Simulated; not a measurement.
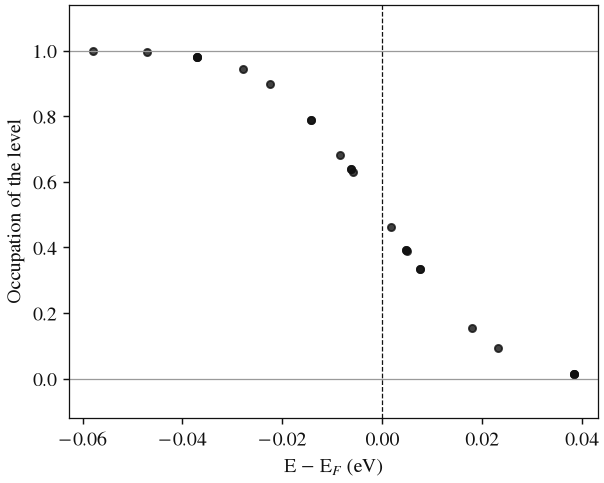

Occupations of the one-electron levels of the k mesh against their energy, from a run on KRb₂CrF₆, space group Fm-3m, 10 atoms in the cell, with the program.

Which smearing scheme was used (Fermi-Dirac, Gaussian, Methfessel-Paxton or cold), and about what width?

Gaussian smearing with a width of 0.025 eV. The occupations stay between 0 and 1 and die off fast, as an error function; the slope at the Fermi level is 1/(√π × width).

Time and hardware: the run behind this (10 atoms in its input) took 4.8 s (wall time) on one thread of Arm Neoverse V2, with a peak memory of 0.45 GiB. The host was shared, so the time is rough. The program was a development build.
